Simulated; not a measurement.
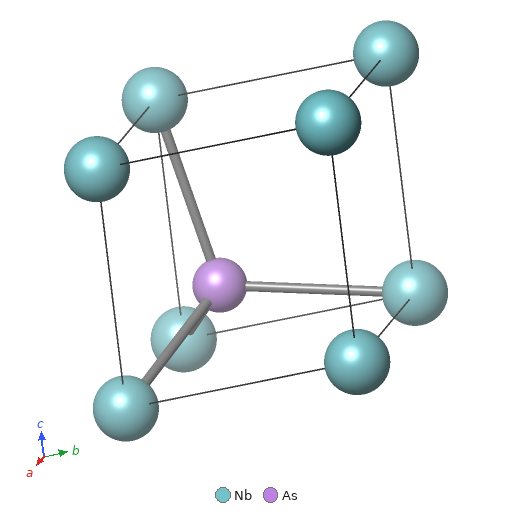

System: NbAs, space group F-43m (No. 216) (cell built by us, not taken from a database). The picture shows the cell.

Starting cell:
```xyz
2
Lattice="0.0000 2.9260 2.9260 2.9260 0.0000 2.9260 2.9260 2.9260 0.0000" Properties=species:S:1:pos:R:3 pbc="T T T"
Nb    0.0000    0.0000    0.0000
As    1.4630    1.4630    1.4630
```

How it was computed, with an electronic-structure code: several magnetic starts of one crystal ranked with cell and atoms relaxed in each order, signs over the magnetic atoms (u up, d down); plane-wave DFT of a periodic cell. Level: r2SCAN.

cell charge 0 e; exact exchange fraction 0; dispersion correction none; potentials PAW default; wave cutoff 500 eV; k mesh 12x12x12; occupation rule Gaussian; occupation width 0.1 eV.

Predict the energy above the lowest of each magnetic start. The cases: non-magnetic; ferromagnetic.

Among these starts the lowest is ferromagnetic; non-magnetic is 33.8 meV/atom higher. The largest site moment, in μB, is 0.000 for non-magnetic and 0.978 for ferromagnetic. The final order is non-magnetic for non-magnetic and ferromagnetic for ferromagnetic.

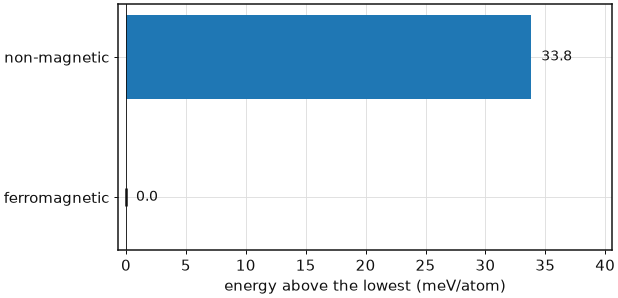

Caveats: the state may not be the lowest.

Cost: of two timed runs behind this (r2SCAN cell relaxation; inputs of 2 atoms), the shorter needed 86 s of wall time and the longer 1.7 min, on one thread of Intel Xeon Platinum 8375C (Ice Lake). Launch command: `dft run input.yaml --threads 1 --pin off --max-ram 2560MiB --backend cpu --events-out ev --progress --plain --runs-dir out`. The hosts were shared, so the times are rough. The program was a development build.
